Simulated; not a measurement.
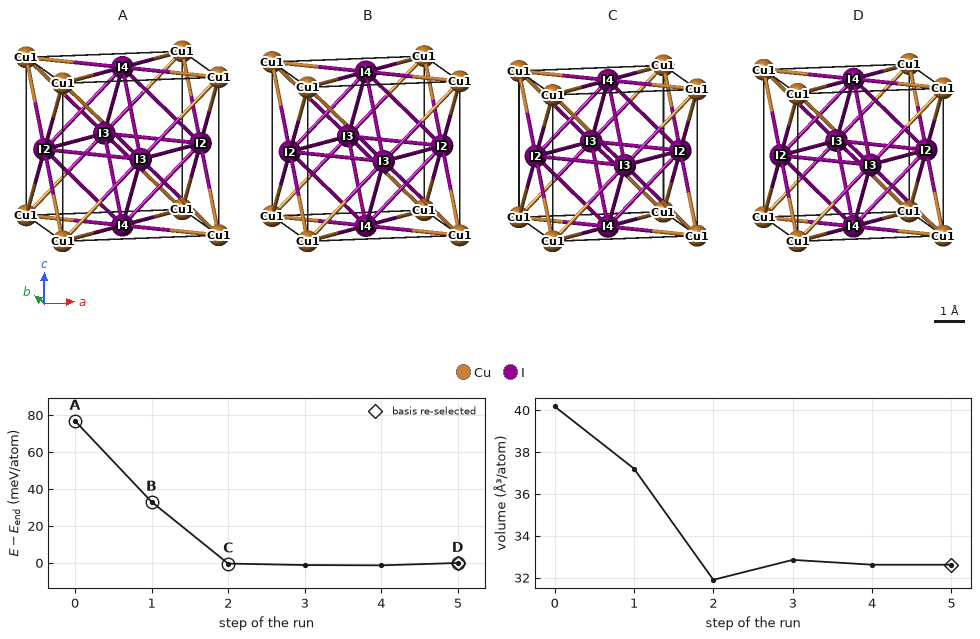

Frames of a relaxation of a crystal of CuI₃ (a generated structure, set up in Pm-3m), marked on the history of the run. The picture is a ball-and-stick view of the cell of the calculation, seen slightly off an axis.

All numbers below come from DFT PBE, scalar-relativistic, plane waves, PAW.

The input:
```yaml
crystal:
  lattice:
    - [5.4372163, 0.0, 0.0]
    - [0.0, 5.4372163, 0.0]
    - [0.0, 0.0, 5.4372163]
  atoms:
    - { symbol: Cu, position: [0.0, 0.0, 0.0] }
    - { symbol: I, position: [0.0, 0.5, 0.5] }
    - { symbol: I, position: [0.5, 0.0, 0.5] }
    - { symbol: I, position: [0.5, 0.5, 0.0] }
basis:
  ecutwfc: 420
kpoints:
  mp_grid: { grid: [8, 8, 8] }
hamiltonian:
  xc: pbe
scf:
  occupations: { method: gaussian, width: 0.1 }
output:
  forces: true
  stress: true
  eigenvalues: true
  write_density: true
  write_potential: true
  elf: true
  volumetric_format: npy
relax:
  adjacent_minimum: "off"
  f_tol: 0.01
  max_steps: 80
  cell: { stress_tol: 0.05 }
```

Run as
```bash
dft run input.yaml --threads 1 --pin off --max-ram 2048MiB --backend cpu --events-out ev --progress --plain --runs-dir out
```

### What happens along the run?

The energy falls by 77.0 meV per atom in 4 accepted moves (5 points after the start). All forces vanish by symmetry, so only the cell relaxes. The pressure goes from −2.59 to −0.02 GPa. At 1 point the geometry stayed and the basis and grid were re-selected for the new cell (energy shift of 1.3 meV per atom at most each time). No atom moves by more than 0.005 Å relative to the cell. Cell: a = b = c 5.437 → 5.072 Å (−6.7 %). Volume −18.8 %. Near-neighbour distances that change, for instance: Cu1–I2 3.845 → 3.587 Å, I2–I3 3.845 → 3.587 Å. The space group stays Pm-3m (No. 221). Energy changes below include the shifts from bases selected anew. From step 0 to 1: volume −7.4 %, energy −43.8 meV per atom. From step 1 to 2: volume −14.3 %, energy −33.5 meV per atom. From step 2 to 5: volume +2.3 %, energy +0.3 meV per atom.

| step | E − E(0), meV/atom | pressure, GPa | volume, Å³/atom | note |
| --- | --- | --- | --- | --- |
| 0 | 0.00 | -2.59 | 40.186 |  |
| 1 | -43.83 | -2.02 | 37.215 |  |
| 2 | -77.29 | 0.51 | 31.906 |  |
| 3 | -78.08 | -0.16 | 32.857 |  |
| 4 | -78.25 | -0.01 | 32.627 |  |
| 5 | -76.97 | -0.02 | 32.627 | same geometry, new basis |

Timing: the PBE cell relaxation behind this (4 atoms in its input) took 1.9 min of wall time on one thread of Arm Neoverse V1, with a peak memory of 0.5 GiB. The host was shared, and the program was a development build.
